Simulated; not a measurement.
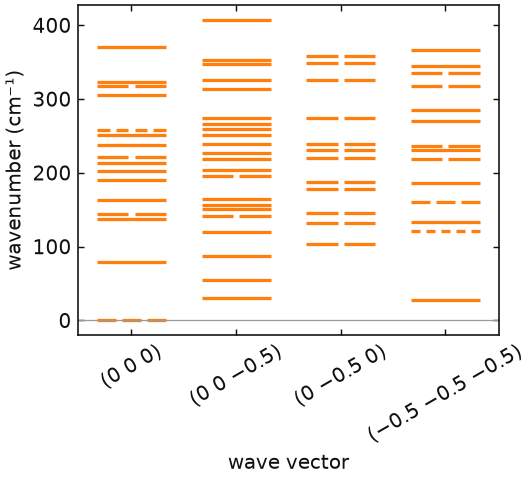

The plot gives the computed phonon frequencies at several wave vectors (in fractions of the reciprocal vectors of the given cell) for MgS, space group I4/mcm (No. 140) (cell built by us, not taken from a database). Imaginary frequencies are drawn as negative.

The given structure:
```yaml
crystal:
  lattice:
    - [-4.28028, 4.28028, 2.62713]
    - [4.28028, -4.28028, 2.62713]
    - [4.28028, 4.28028, -2.62713]
  atoms:
    - { symbol: Mg, position: [0.14320, 0.64320, 0.78640] }
    - { symbol: Mg, position: [0.85680, 0.35680, 0.21360] }
    - { symbol: Mg, position: [0.35680, 0.14320, 0.50000] }
    - { symbol: Mg, position: [0.64320, 0.85680, 0.50000] }
    - { symbol: S, position: [0.84867, 0.65133, 0.50000] }
    - { symbol: S, position: [0.15133, 0.34867, 0.50000] }
    - { symbol: S, position: [0.65133, 0.15133, 0.80266] }
    - { symbol: S, position: [0.34867, 0.84867, 0.19734] }
```

Computed with an electronic-structure code: harmonic phonon frequencies at the irreducible points of a q mesh with atoms at rest in the given cell, q in fractions of the reciprocal cell vectors, no long-range term at q = 0, imaginary frequencies are negative, the first points where there are many; plane waves with PAW datasets. Level: PBE, no spin polarisation.

wave cutoff 420 eV; k mesh 6×6×6; occupations fixed; pressure 0 GPa; phonon method linear response; q mesh 2×2×2.

**Are there unstable modes?**

No frequency is imaginary, so the structure is stable to these displacements at the wave vectors computed.

**What is the highest frequency?**

The highest mode among the wave vectors computed lies at 407.4 cm⁻¹, at (0 0 −0.5) (at the zone centre itself the field of polar modes is left out).

Time and hardware: the PBE phonon run behind this took 8.9 min of wall time on 4 threads of Arm Neoverse V2, with a peak memory of 3.3 GiB. The command was `dft run input.yaml --threads 4 --pin off --max-ram 8192MiB --backend cpu --events-out ev --progress --plain --runs-dir out`. The host was shared, and the program was a development build.
